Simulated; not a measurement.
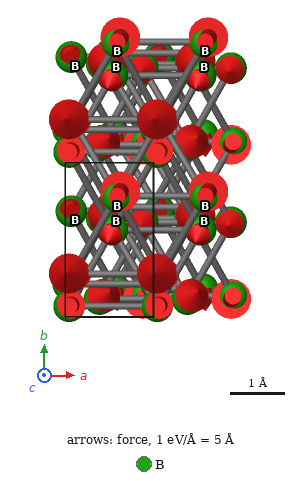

Starting geometry of crystalline B (a generated structure, set up in P1) (coarse preliminary run) with the computed forces as red arrows. Style: ball-and-stick. Shown: the cell of the calculation, repeated 2 × 2 × 1 with one cell outlined, along the c axis.

All numbers below come from DFT PBE, scalar-relativistic, plane waves, PAW. (plane-wave cutoff 420 eV; k-point mesh 10 × 6 × 1; occupations gaussian; smearing width 0.1 eV; no spin polarisation; cell and atoms relaxed; force threshold 0.04 eV/Å; at most 70 steps)

Is this structure relaxed? If not, where do the atoms go?

Answer. It isn't relaxed: the largest force vector, on a B atom, is 0.25 eV/Å. The final displacements have little in common with the starting forces (cosine between the two patterns 0.22). The energy falls by 0.166 eV per cell of the calculation in 8 accepted moves (9 points after the start). The largest force component goes from 0.25 to 0.025 eV/Å. The pressure goes from −0.79 to −0.11 GPa. The SCF was repeated once at an unchanged geometry on a basis and grid sized afresh for the cell, which shifted the energy by 3.1 meV per cell of the calculation at most. The largest move relative to the cell is that of a B atom, 0.70 Å along [3 2 0]. The volume changes by −1.9 %, with a 1.634 → 1.626 Å (−0.5 %), b 2.859 → 2.880 Å (+0.7 %), c 23.806 → 23.290 Å (−2.2 %), α 90.7° → 89.9°, β 91.1° → 90.2°. Some distances before and after: B–B 1.634 → 1.626 Å, B–B 1.851 → 1.857 Å. The space group stays P1 (No. 1).

Limits of the set-up: the k-point mesh may be coarse for a cell with partly filled bands.

Cost: the PBE cell relaxation behind this (12 atoms in its input) needed 1.7 min (wall time) on one thread of Arm Neoverse V2, with a peak memory of 0.36 GiB. Launch command: `dft run input.yaml --threads 1 --pin off --max-ram 2560MiB --backend cpu --events-out ev --progress --plain --runs-dir out`. The host was shared, so the time is rough. The program was a development build.
